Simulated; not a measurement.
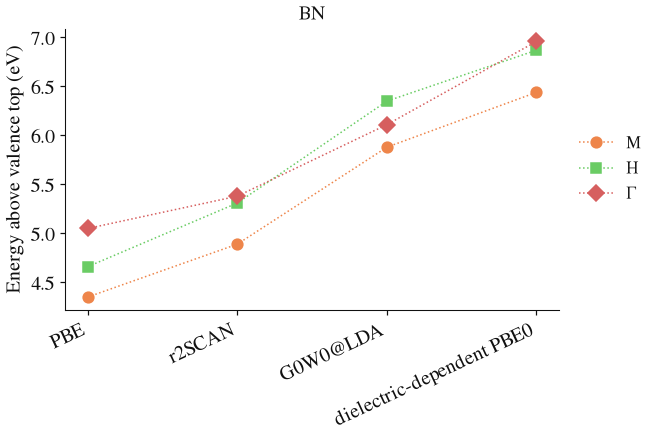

Lowest conduction level at each named k point, counted from the valence-band top at H, by several methods on one cell of layered hexagonal BN, space group P6_3/mmc, 4 atoms in the cell, relaxed with r2SCAN; a = 2.501 Å, c = 6.893 Å (hexagonal axes). All runs are without spin-orbit coupling and carry no moments. The cell is at 4 GPa in PBE.

| method | program | M (eV) | H (eV) | Γ (eV) |
| --- | --- | --- | --- | --- |
| PBE | unnamed code | 4.35 | 4.66 | 5.05 |
| r2SCAN | unnamed code | 4.89 | 5.31 | 5.38 |
| G0W0@LDA | unnamed code | 5.88 | 6.35 | 6.11 |
| dielectric-dependent PBE0 | unnamed code | 6.44 | 6.87 | 6.96 |

One method is left out: G0W0@PBE. Predict its row. It was run as: PBE, built-in PAW set, 6×6×2 k mesh, 420 eV cutoff, fixed occupations, G0W0 with empty bands 140, screening cutoff 140 eV and frequency treatment contour deformation.

It starts from PBE, whose row gives 4.35 eV at M. G0W0@PBE gives 5.93 eV at M, 6.39 eV at H and 6.17 eV at Γ, which is +1.58 eV from PBE at M.

Does G0W0@PBE shift these levels rigidly from PBE?

The shifts are +1.58 eV at M, +1.73 eV at H and +1.12 eV at Γ, and at points that aren't plotted +1.42 eV (A), +1.66 eV (L) and +1.76 eV (K): over the named points that both runs hold, a spread of 0.64 eV on a mean of 1.55 eV, so one shift doesn't describe them.

How do the methods rank at M?

From low to high: PBE 4.35, r2SCAN 4.89, G0W0@LDA 5.88, G0W0@PBE 5.93, dielectric-dependent PBE0 6.44 eV. Too close to rank are G0W0@LDA against G0W0@PBE.

Settings. PBE: built-in PAW set, 12×12×4 k mesh, 420 eV cutoff, Fermi-Dirac smearing of 0.02 eV. r2SCAN: built-in PAW set, 12×12×4 k mesh, 500 eV cutoff, fixed occupations. G0W0@LDA: LDA, built-in PAW set, 6×6×2 k mesh, 420 eV cutoff, fixed occupations, G0W0 with empty bands 140, screening cutoff 140 eV and frequency treatment contour deformation. dielectric-dependent PBE0: built-in PAW set, 9×9×4 k mesh, 420 eV cutoff, fixed occupations.

These are five of the 11 methods that were run on this cell. r2SCAN, G0W0@LDA and dielectric-dependent PBE0: the PAW data sets were made with another functional. LDA, GGA and most meta-GGA functionals understate gaps. G0W0@LDA and G0W0@PBE: the k mesh is coarse, so the values aren't converged. The GW values are at finite bands, cutoffs and mesh, short of the basis limit.

Time and hardware: 5 timed runs behind this (inputs of 4 atoms) took 5.4 s to 4 min of wall time each (median 15 s), on 2 threads of Arm Neoverse V1 or Intel Xeon at 2.5 GHz (Skylake/Cascade Lake). Among them: PBE band structure, 5.4 s; r2SCAN single point, 8.5 s. Launch command of the longest: `dft run input.yaml --threads 2 --pin off --max-ram 2211MiB --backend cpu --events-out ev --progress --plain --runs-dir out`. This isn't a like-for-like benchmark. The hosts were shared with other jobs. The program was a development build.
